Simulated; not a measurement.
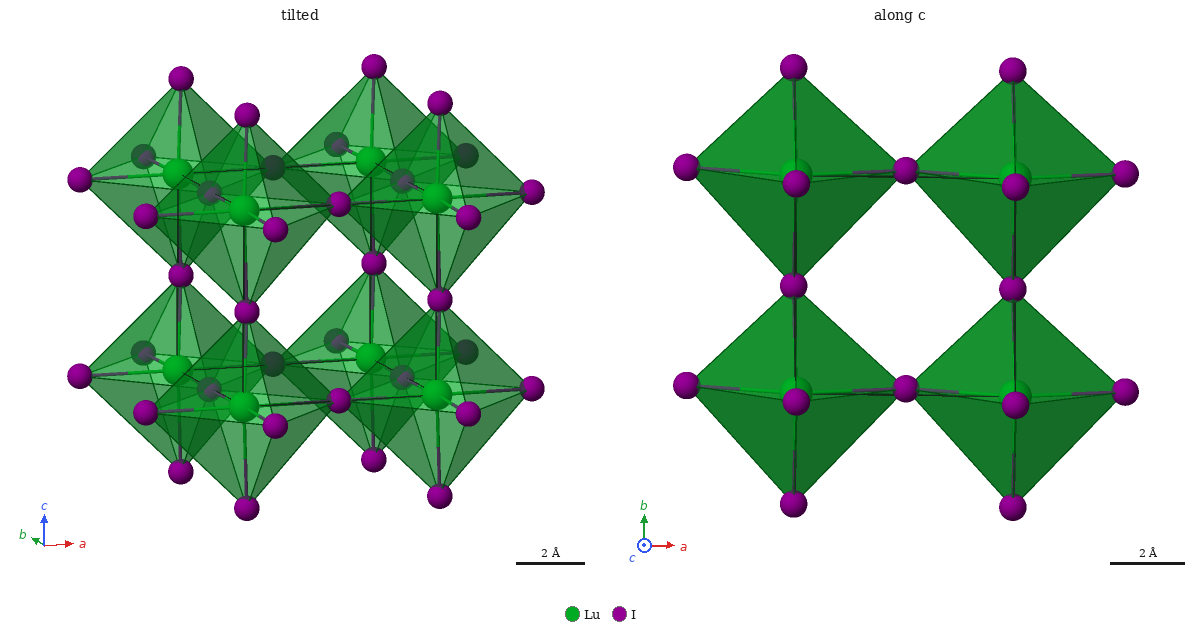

An orthographic polyhedral view of the structure, slightly off an axis and along the c axis. One unit cell is framed, with atoms on its boundary repeated. A few atoms beyond the faces are included.

LuI3, a = 6.01 Å, b = 5.97 Å, c = 5.92 Å, α = 90.13°, β = 90.02°, γ = 90.86°.

Computational set-up: DFT PBE, scalar-relativistic, plane waves, PAW, a 420 eV plane-wave basis, 6×6×6 k-mesh, Gaussian smearing of 0.05 eV, no spin polarisation.

**How large a gap does the method give, if there is one?**

A semiconductor at this level, with a gap of 2.30 eV on the k-mesh (the true edges may lie between mesh points, so the gap can be somewhat smaller).

**Which way would the volume go on relaxing?**

The computed pressure is -0.3 GPa (stretched: it would shrink).

Provenance: a structure type filled with these elements by a generator (whether the compound takes this form wasn't checked). The cell was then strained or its atoms displaced on purpose. It went into a calculation with the program.

Time and hardware: the PBE single point behind this (4 atoms in its input) took 68 s of wall time on 2 threads of Arm Neoverse V1, with a peak memory of 0.93 GiB. Command: `dft run input.yaml --threads 2 --pin off --max-ram 2662MiB --backend cpu --events-out ev --progress --plain --runs-dir out`. The host was shared, and the program was a development build.
